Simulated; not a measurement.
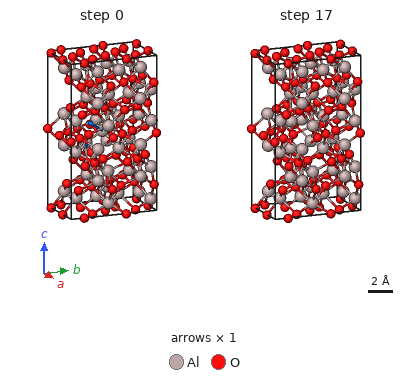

The structure of a defect cell of composition Al49O71 (cell charge +2) before (left) and after (right) a relaxation, at one scale. The blue arrows give the displacements, at their true length.

A ball-and-stick model of the cell of the calculation (origin shifted), seen slightly off an axis.

Computed with an electronic-structure code, DFT, PBEsol, PAW, plane waves. Settings: plane-wave cutoff 420 eV; k-point mesh 1 × 1 × 1; mesh shifted by (0.25, 0.25, 0.25); collinear spin; atoms relaxed in a fixed cell; force threshold 0.03 eV/Å; at most 80 steps.

**Summarise the run.**

After 17 geometry steps the energy has fallen by 15.201 eV per cell of the calculation. The largest force component goes from 15 to 0.019 eV/Å. The largest move is that of an Al atom, 1.80 Å roughly along [0 −2 1]. By element the largest moves are Al 1.80 Å, O 0.22 Å. The cell stays as it was. Near-neighbour distances that change, for instance: Al–O 4.003 → 1.991 Å, Al–Al 2.007 → 3.551 Å, Al–Al 3.390 → 2.383 Å, Al–O 2.919 → 1.980 Å. New near contacts form, among them: Al–O (2.67 → 1.90 Å), Al–O (4.00 → 1.99 Å). Bond angles that change, for instance: Al–O–Al 93.8° → 82.8°, Al–O–Al 134.9° → 124.3°, Al–O–Al 93.5° → 84.1°.

Limits of the set-up: the cell is charged, on a uniform background, and energies carry no finite-size correction.

Timing: the run behind this (120 atoms in its input, 2 SCF iterations) needed 19 s of wall time on one NVIDIA GB200 GPU, with 8 threads of Arm Neoverse V2. Command: `dft run in.yaml --threads 8 --pin off --max-ram 118750MiB --runs-dir r --events-out ev --progress --plain --backend cuda --devices 0, --max-vram 170GiB`. The host was shared with other jobs. The program was a development build.
